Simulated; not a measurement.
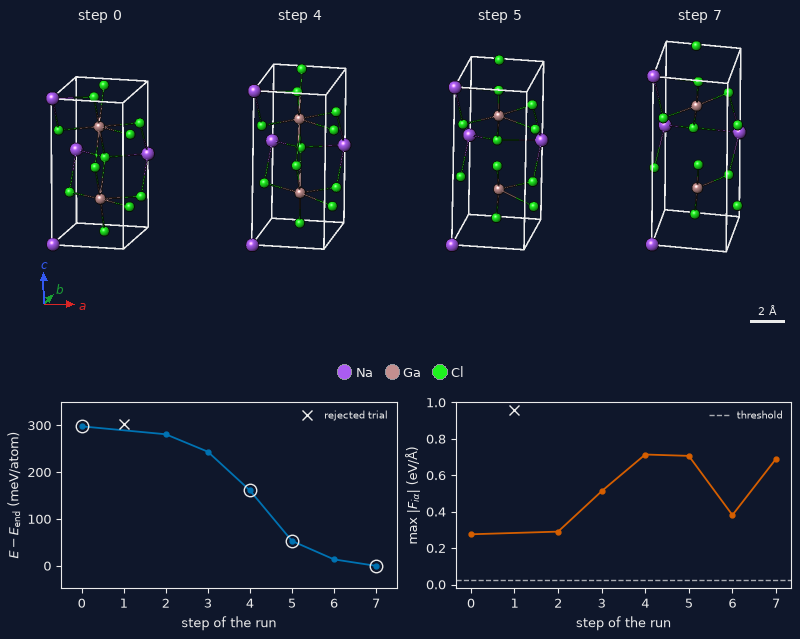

Frames of a relaxation of crystalline NaGaCl4 (a generated structure, set up in P1) (coarse preliminary run), marked on the history of the run. Style: ball-and-stick. Shown: the cell of the calculation, slightly off an axis.

Method: DFT PBE, scalar-relativistic, plane waves, PAW. Settings: plane-wave cutoff 420 eV; k-point mesh 6 × 4 × 4; occupations gaussian; smearing width 0.2 eV; no spin polarisation; cell and atoms relaxed; force threshold 0.025 eV/Å; at most 60 steps.

What happens along the run?

Answer. The run was cut off at its time limit before the relaxation converged, so the last structure is only a point on the way. The largest move relative to the cell is that of a Cl atom, 0.79 Å along [−3 1 1]. Largest moves by element: Cl 0.79 Å, Ga 0.14 Å, Na 0.08 Å. The drawn cell changes as follows: a 4.404 → 4.691 Å (+6.5 %), b 6.891 → 6.580 Å (−4.5 %), c 8.968 → 10.157 Å (+13.3 %), α 90.9° → 76.9°, β 90.9° → 93.1°, γ 90.0° → 100.8°; the volume changes by +10.2 %. Some distances before and after: Cl–Ga 2.679 → 3.807 Å, Cl–Ga 2.857 → 3.972 Å, Cl–Ga 2.731 → 3.780 Å, Cl–Ga 2.670 → 3.707 Å. Near contacts open: Cl–Ga (2.67 → 3.71 Å), Cl–Ga (2.68 → 3.68 Å), Cl–Ga (2.68 → 3.81 Å), Cl–Ga (2.70 → 3.59 Å). Among the angles between lasting bonds that change: Na–Cl–Ga 110.2° → 131.9°, Na–Cl–Ga 111.5° → 131.1°, Cl–Ga–Cl 109.9° → 90.5°. The space group stays P1 (No. 1). Over 6 accepted moves (7 points after the start) the energy falls by 298 meV per atom. Largest force component: 0.28 eV/Å at the start, 0.69 eV/Å at the end. Pressure: 0.72 GPa at the start and 2.23 GPa at the end. The line search rejected the trial step at point 1 of the run, counted from 0. Cost: 5.3 min on 1 thread of AMD EPYC 9R45 96-Core Processor (Zen 5) (shared host), peak memory 0.93 GiB. From step 0 to 4: a Cl atom moves most (0.33 Å), volume +2.7 %, energy −137 meV per atom. From step 4 to 5: Cl atoms move most (0.19 Å), volume +0.4 %, energy −108 meV per atom. From step 5 to 7: Cl atoms move most (0.26 Å), volume +6.9 %, energy −53.2 meV per atom.

```tsv
step	E − E(0), meV/atom	largest force component, eV/Å	pressure, GPa	volume, Å³/atom	note
0	0.00	0.2760	0.72	22.675	
1	4.11	0.9573	0.03	23.123	rejected
2	-16.93	0.2907	0.12	22.891	
3	-54.14	0.5128	0.00	22.991	
4	-136.66	0.7142	-0.24	23.281	
5	-244.64	0.7067	1.57	23.373	
6	-284.09	0.3816	0.48	24.432	
7	-297.86	0.6905	2.23	24.993
```
